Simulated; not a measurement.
System: SnSe.

Calculation: a formula put on the sites of a structure type, uncorrected energy per atom over the elements' standard states (H N O F Cl as gases), plane-wave PAW DFT, cell and atoms relaxed at 0 K and 0 GPa, spin start parallel or as listed, metals to 4 meV/atom. Level: PBE, no spin polarisation.

wave cutoff 420 eV.

The names give the starting types; a cell can relax into another structure.

What does the calculation give for the formation energy of each starting structure type? The cases: CoSn type; litharge type; nickel arsenide type.

The lowest is nickel arsenide type, at −0.372 eV/atom; the next, litharge type, is 0.078 eV/atom higher. In rising order: nickel arsenide type (−0.372), litharge type (−0.294), CoSn type (−0.126), in eV/atom. The volume per atom, in Å³, is 29.18 for CoSn type, 29.58 for litharge type and 28.32 for nickel arsenide type. The final space group number is 191 for CoSn type, 129 for litharge type and 194 for nickel arsenide type.

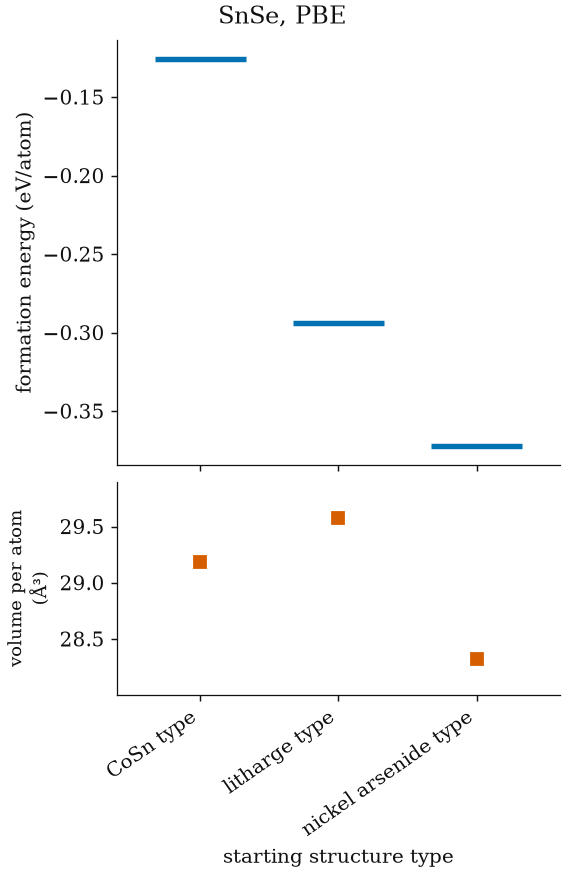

Caveats: a crossing between the sampled k points may be missed; weakly bound, no dispersion correction.

Timing: 3 timed runs behind this (PBE cell relaxation; inputs of 4 to 6 atoms) took 59 s to 3.8 min of wall time each, on one thread (processor not recorded). The program was a development build.
